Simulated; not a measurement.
```cif
data_structure
_symmetry_space_group_name_H-M 'P 1'
_symmetry_Int_Tables_number 1
_cell_length_a 9.1966
_cell_length_b 9.1966
_cell_length_c 10.8009
_cell_angle_alpha 90.000
_cell_angle_beta 90.000
_cell_angle_gamma 120.000
_cell_volume 791.13
loop_
_atom_site_label
_atom_site_type_symbol
_atom_site_fract_x
_atom_site_fract_y
_atom_site_fract_z
_atom_site_occupancy
Mo1 Mo 0.16233 0.51457 0.06067 1
Mo2 Mo 0.82900 0.84790 0.39400 1
Mo3 Mo 0.49567 0.18123 0.72733 1
Mo4 Mo 0.48543 0.64777 0.06067 1
Mo5 Mo 0.15210 0.98110 0.39400 1
Mo6 Mo 0.81877 0.31443 0.72733 1
Mo7 Mo 0.35223 0.83767 0.06067 1
Mo8 Mo 0.01890 0.17100 0.39400 1
Mo9 Mo 0.68557 0.50433 0.72733 1
Mo10 Mo 0.50433 0.81877 0.27267 1
Mo11 Mo 0.17100 0.15210 0.60600 1
Mo12 Mo 0.83767 0.48543 0.93933 1
Mo13 Mo 0.18123 0.68557 0.27267 1
Mo14 Mo 0.84790 0.01890 0.60600 1
Mo15 Mo 0.51457 0.35223 0.93933 1
Mo16 Mo 0.31443 0.49567 0.27267 1
Mo17 Mo 0.98110 0.82900 0.60600 1
Mo18 Mo 0.64777 0.16233 0.93933 1
S1 S 0.29543 0.33907 0.08377 1
S2 S 0.96210 0.67240 0.41710 1
S3 S 0.62877 0.00573 0.75043 1
S4 S 0.66093 0.95637 0.08377 1
S5 S 0.32760 0.28970 0.41710 1
S6 S 0.99427 0.62303 0.75043 1
S7 S 0.04363 0.70457 0.08377 1
S8 S 0.71030 0.03790 0.41710 1
S9 S 0.37697 0.37123 0.75043 1
S10 S 0.37123 0.99427 0.24957 1
S11 S 0.03790 0.32760 0.58290 1
S12 S 0.70457 0.66093 0.91623 1
S13 S 0.00573 0.37697 0.24957 1
S14 S 0.67240 0.71030 0.58290 1
S15 S 0.33907 0.04363 0.91623 1
S16 S 0.62303 0.62877 0.24957 1
S17 S 0.28970 0.96210 0.58290 1
S18 S 0.95637 0.29543 0.91623 1
S19 S 0.00000 0.00000 0.21370 1
S20 S 0.66667 0.33333 0.54703 1
S21 S 0.33333 0.66667 0.88037 1
S22 S 0.66667 0.33333 0.11963 1
S23 S 0.33333 0.66667 0.45297 1
S24 S 0.00000 0.00000 0.78630 1
```

Space group R-3; built by placing these elements on a known structure type; not relaxed (largest force 1.3 eV/Å); computed without spin polarisation.

Theory: DFT, PAW plane waves, r2SCAN.

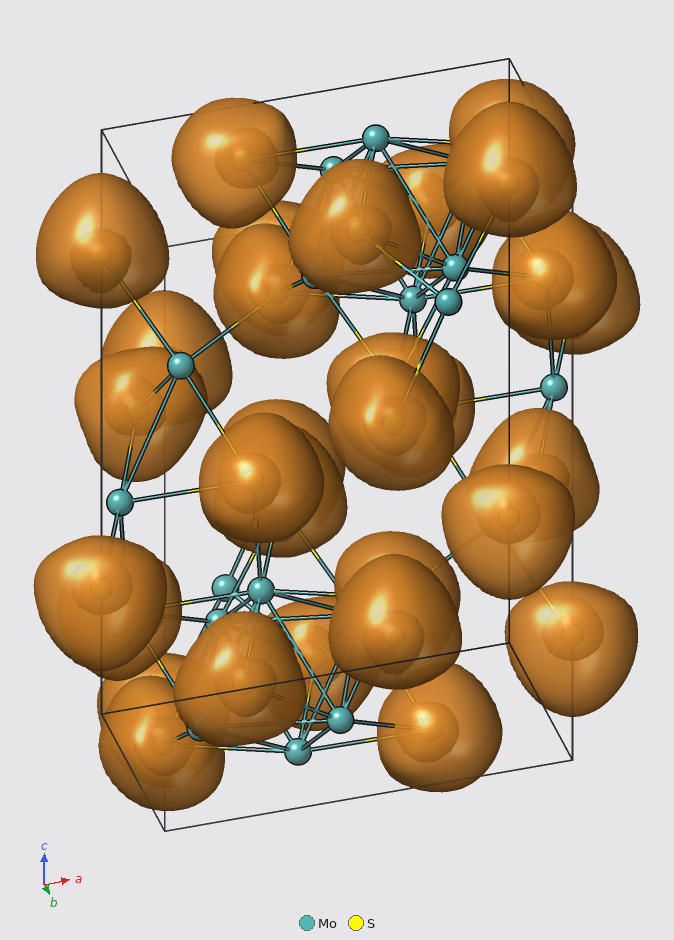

Mo$_{3}$S$_{4}$. Isosurface of the ELF at 0.7 (orange), seen at an oblique angle. Core shells are left out. Sticks mark near contacts.

In a PAW calculation such maps are meaningful between the atoms, not at the nuclei.

Describe the localisation domains.

Answer. The ELF exceeds this value in 24 regions wrapped around S (the valence shell of each), counted in one cell of 42 atoms. Regions shared between cells count once. Along the contacts the grid gives the following. Mo–S (2.45 Å): the ELF peaks at about 0.80 in the valence shell of S, 0.8 Å from its nucleus, and is about 0.30 at the midpoint. Mo–Mo (2.59 Å): the ELF is about 0.40 at the midpoint.

Run time: the run behind this (14 atoms in its input) needed 5.2 min of wall time on one thread (processor not recorded). The program was a development build.
